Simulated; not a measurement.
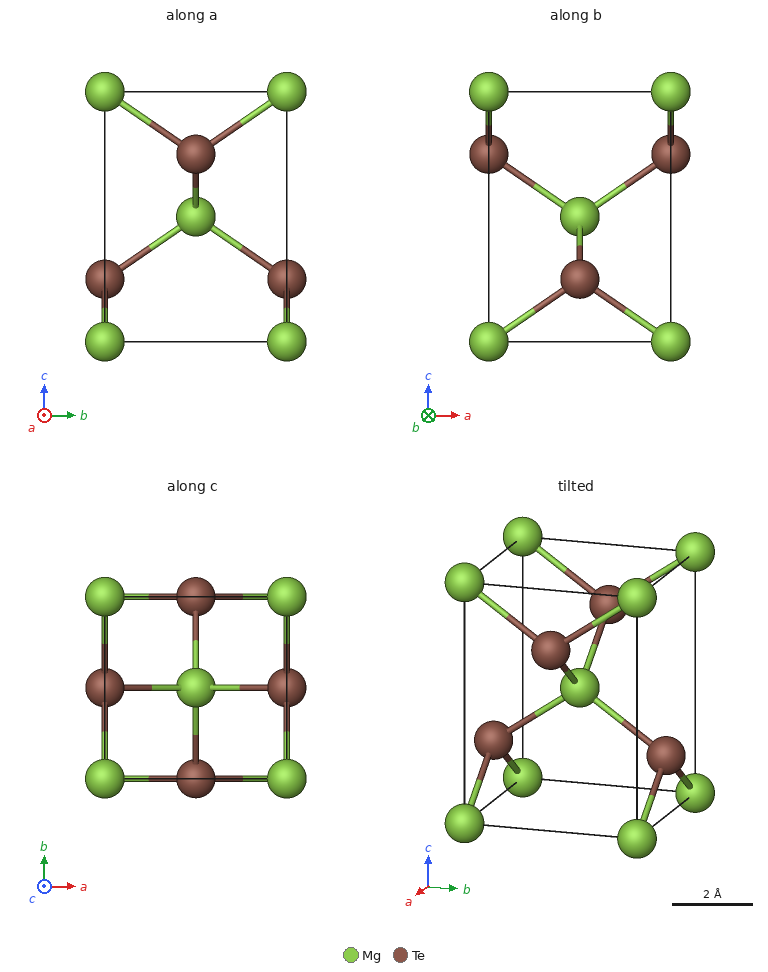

A ball-and-stick rendering, viewed along the a axis, along the b axis, along the c axis and slightly off an axis. Lines trace the edges of the conventional unit cell.

Lattice parameters: a = 4.572 Å, b = 4.572 Å, c = 6.280 Å, α = 90.00°, β = 90.00°, γ = 90.00°.

**Express the structure as a table of Wyckoff sites.**

Space group I-4m2 (No. 119).
```
atom  site       x       y       z
  Mg    2a  0.0000  0.0000  0.0000
  Te    2d  0.0000  0.5000  0.7500
```

The structure comes from a structure type filled with these elements by a generator (whether the compound takes this form wasn't checked). The cell was then strained or its atoms displaced on purpose. A calculation with the program used it as input.

Timing: the HSE06 single point behind this (2 atoms in its input) took 46 s on 4 threads (processor not recorded). The program was a development build.
